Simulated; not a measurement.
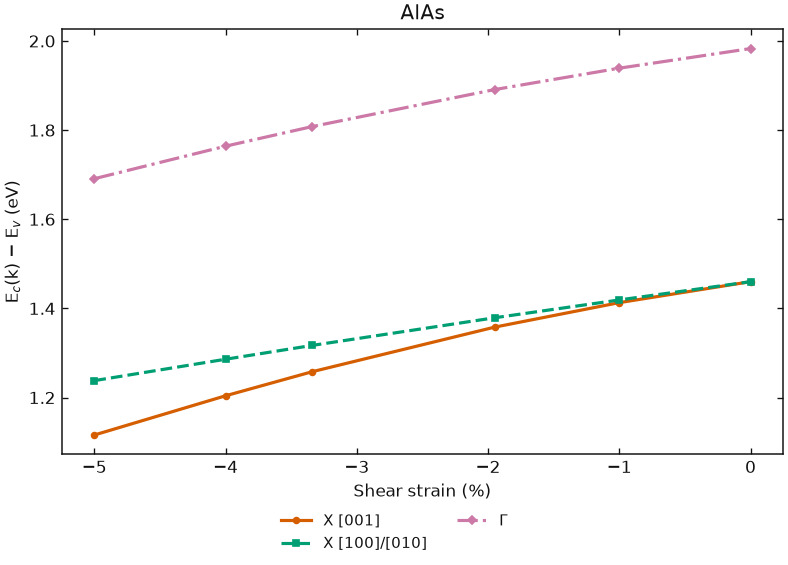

Lowest conduction level at each named k point, counted from the valence-band top at Γ.

System: zincblende AlAs, space group F-43m, 2 atoms in the primitive cell, relaxed with r2SCAN; unstrained, cubic a = 5.678 Å. The cell is sheared in the xy plane (engineering strain), and the atoms are relaxed again with r2SCAN. Points keep the names of the unstrained cell; those that the strain makes unlike carry their directions on the cubic axes x, y, z. PBE, built-in PAW set, no spin polarisation, no spin-orbit coupling, 8×8×8 k mesh, 420 eV cutoff, Fermi-Dirac smearing of 0.02 eV.

> How does the strain split the X points of the conduction band?

Unstrained, the X points are equivalent. At −5 % the lowest conduction level is 1.12 eV at X [001] and 1.24 eV at X [100]/[010] above the valence top, a splitting of 0.12 eV, which isn't proportional to the strain.

The values:
| strain | X [001] (eV) | X [100]/[010] (eV) | Γ (eV) |
| --- | --- | --- | --- |
| −5 % | 1.12 | 1.24 | 1.69 |
| −4 % | 1.20 | 1.29 | 1.76 |
| −3.34 % | 1.26 | 1.32 | 1.81 |
| −1.95 % | 1.36 | 1.38 | 1.89 |
| −1 % | 1.41 | 1.42 | 1.94 |
| 0 % | 1.46 | 1.46 | 1.98 |

The strain splits the threefold valence top at Γ, and levels count from its highest part. Spin-orbit coupling is left out, which matters for As. LDA, GGA and most meta-GGA functionals understate gaps.

Cost: 6 timed runs behind this (PBE single point; inputs of 2 atoms) needed 1 to 6.7 s of wall time each (median 2 s), on 2 to 4 threads of Arm Neoverse V1 or Intel Xeon Platinum 8559C (Emerald Rapids), where recorded. Launch command of the longest: `dft run input.yaml --threads 2 --pin off --max-ram 2211MiB --backend cpu --events-out ev --progress --plain --runs-dir out`. Some hosts were shared, so the times are rough. The program was a development build.
